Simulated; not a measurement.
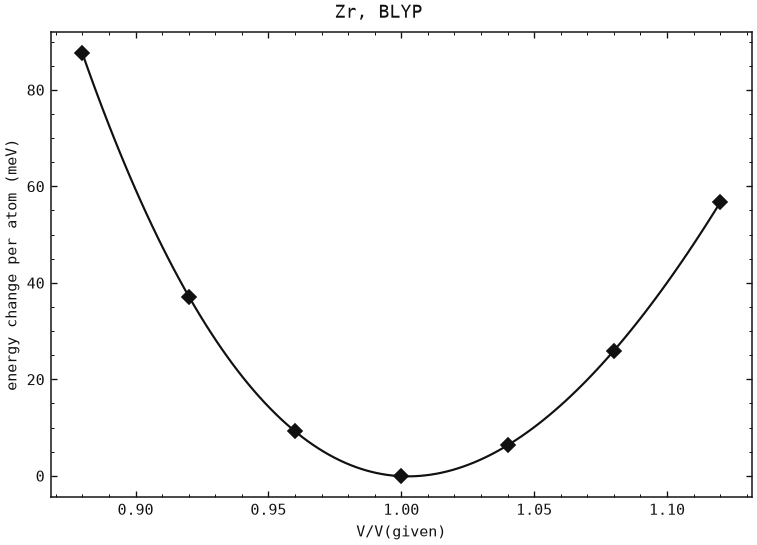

Plotted: energy change per atom against V/V(given) for Zr, space group Pm-3m (No. 221).

Structure:
```
CELL_PARAMETERS angstrom
2.96265 0.00000 0.00000
0.00000 2.96265 0.00000
0.00000 0.00000 2.96265
ATOMIC_POSITIONS crystal
Zr 0.00000 0.00000 0.00000
```

Computed with an electronic-structure code: plane-wave DFT, scalar-relativistic PAW made under PBE with cores redone for the functional, no dispersion; the given relaxed cell is scaled uniformly, energy at zero smearing counts from the unscaled cell, pressure at the given Fermi-Dirac smearing is positive in compression. Level: BLYP, no spin polarisation.

| setting | value |
| --- | --- |
| wave cutoff | 420 eV |
| smearing width | 0.1 eV |
| k mesh | 12×12×12 |

V(given) is 26.00 Å³/atom.

From this curve and the settings, what does the calculation give for the pressure at the same points?

The pressure falls from 10.12 GPa at V/V(given) 0.88 to −5.42 GPa at 1.12, and changes sign near 1.01.

```
V/V(given)  pressure (GPa)
      0.88           10.12
      0.92            6.22
      0.96            3.00
      1.00            0.32
      1.04           -1.93
      1.08           -3.83
      1.12           -5.42
```

Cost: 7 timed runs behind this (BLYP equation of state) took 1.1 to 1.4 s of wall time each (median 1.2 s), on 2 threads of Arm Neoverse V1. The hosts were shared, and the program was a development build.
